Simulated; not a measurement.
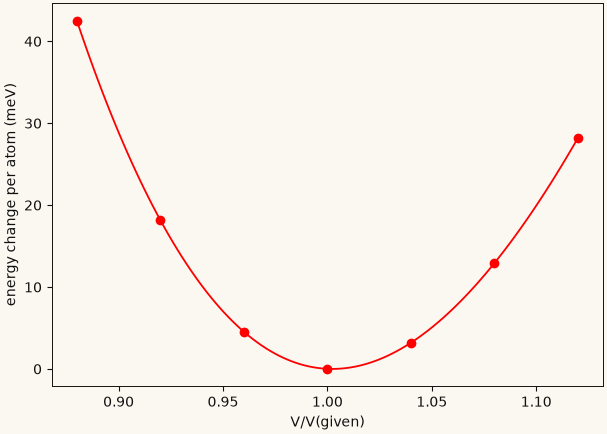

The plot gives the computed energy change per atom against V/V(given).

How it was computed, with an electronic-structure code: plane-wave DFT, scalar-relativistic PAW made under PBE with cores redone for the functional, no dispersion; the given relaxed cell is scaled uniformly, energy at zero smearing counts from the unscaled cell, pressure at the given Fermi-Dirac smearing is positive in compression. Level: r2SCAN, no spin polarisation.

### For which of these solids was it computed?
A. Ag, Im-3m (No. 229), 17.5 Å³/atom
B. Mo, Fm-3m (No. 225), 15.9 Å³/atom
C. Ca, P6/mmm (No. 191), 43.6 Å³/atom

C, Ca: energy change per atom from 0.00 meV to 42.52 meV, V0 43.71 Å³/atom, B0 17.5 GPa. The others give: Ag, energy change per atom from 0 meV to 100 meV, V0 17.41 Å³/atom, B0 101 GPa; Mo, energy change per atom from 0 meV to 222 meV, V0 15.86 Å³/atom, B0 252 GPa.

Run times: 21 timed runs behind this (r2SCAN equation of state) took 4.3 to 39 s of wall time each (median 6.9 s), on one thread of Intel Xeon Platinum 8259CL (Skylake/Cascade Lake). The hosts were shared with other jobs. The program was a development build.
